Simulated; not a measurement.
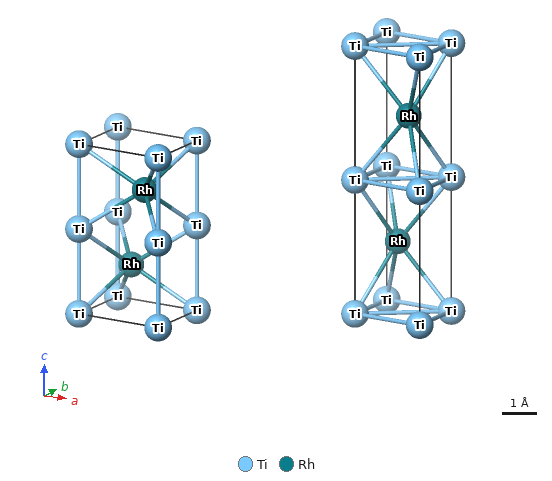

Two geometries of solid TiRh (built on the nickel arsenide_194 type) (coarse preliminary run), drawn at one scale. One is the start of a relaxation, the other its converged end. Style: ball-and-stick. Shown: the cell of the calculation, slightly off an axis.

Computed with DFT PBE, scalar-relativistic, plane waves, PAW. (plane-wave cutoff 420 eV; k-point mesh 6 × 6 × 4; occupations gaussian; smearing width 0.1 eV; no spin polarisation; cell and atoms relaxed; force threshold 0.04 eV/Å; at most 70 steps)

### Which geometry has the lower energy?

The right one is the relaxed one. Case: nickel arsenide type (P6_3/mmc, No. 194). No atom moves by more than 0.005 Å relative to the cell. The volume changes by +5.4 %, with a = b 3.608 → 2.949 Å (−18.3 %), c 5.155 → 8.134 Å (+57.8 %). Among the contacts that change: Ti–Ti 2.577 → 4.067 Å, Ti–Ti 3.608 → 2.949 Å, Rh–Rh 3.608 → 2.949 Å, Rh–Ti 2.450 → 2.652 Å. Near contacts open: Ti–Ti (2.58 → 4.07 Å). Among the angles between lasting bonds that change: Ti–Rh–Ti 63.5° → 100.1°, Ti–Rh–Ti 94.9° → 67.6°, Rh–Ti–Rh 94.9° → 67.6°. The space group stays P6_3/mmc (No. 194). After 16 accepted moves (20 points after the start) the energy has fallen by 556 meV per atom. All forces vanish by symmetry, so only the cell relaxes. Pressure: 33.68 GPa at the start and 0.05 GPa at the end. The line search rejected the trial step at point 13 of the run, counted from 0. At 3 points the geometry stayed and the basis and grid were re-selected for the new cell (energy shift of 33.5 meV per atom at most each time).

Run time: the PBE cell relaxation behind this (4 atoms in its input) took 33 s of wall time on one thread of Intel Xeon 6975P-C (Granite Rapids), with a peak memory of 0.43 GiB. The command was `dft run input.yaml --threads 1 --pin off --max-ram 2560MiB --backend cpu --events-out ev --progress --plain --runs-dir out`. The host was shared, and the program was a development build.
